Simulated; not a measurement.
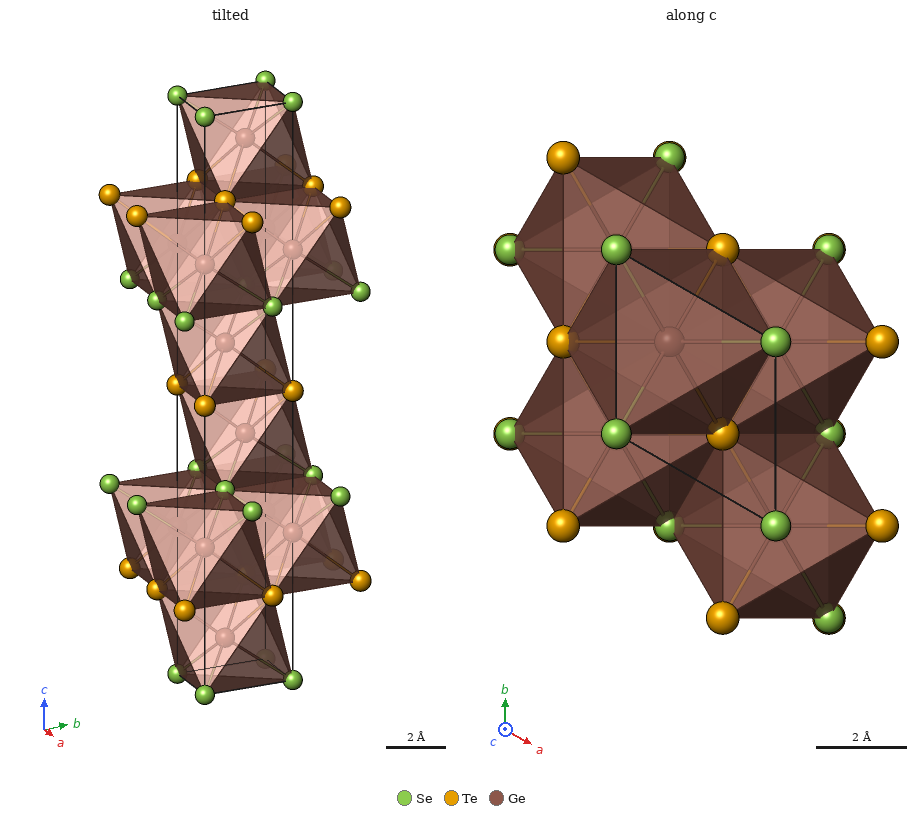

A polyhedral rendering, viewed slightly off an axis and along the c axis. The parallelepiped is the conventional unit cell. A few atoms beyond the faces are included.

Ge$_{2}$TeSe, space group R-3m (No. 166), a = 4.109 Å, b = 4.109 Å, c = 20.035 Å, α = 90.00°, β = 90.00°, γ = 120.00°. It goes back to a structure type filled with these elements by a generator (whether the compound takes this form wasn't checked). Earlier steps of the study may have refined or changed the cell and positions. An electronic-structure calculation with the program was run on it.

This one geometry was computed with an electronic-structure code (DFT, plane waves, PAW) at three levels of theory: PBE with spin-orbit coupling, r2SCAN and PBE. It was relaxed beforehand with r2SCAN.

How does the band gap change with the level of theory?

PBE with spin-orbit coupling: a gap of 0.18 eV, direct; PBE: a gap of 0.25 eV, direct; r2SCAN: a gap of 0.29 eV, indirect.

Collect the results in a table.

| level | cutoff (eV) | k-mesh of the run's cell | gap (eV) | pressure (GPa) |
| --- | --- | --- | --- | --- |
| PBE with spin-orbit coupling | 420 | 8×8×8 | 0.18 | 1.1 |
| r2SCAN | 500 | 8×8×8 | 0.29 | -0.1 |
| PBE | 420 | 8×8×8 | 0.25 | 1.1 |

Gaps are taken on the k-mesh or band path of each run.

Time and hardware: 3 timed runs behind this (inputs of 4 atoms) needed 17 to 48 s of wall time each, on 2 threads (processor not recorded). For example: PBE band structure, 17 s; r2SCAN single point, 27 s. The times give a sense of scale, and aren't a controlled comparison. The program was a development build.
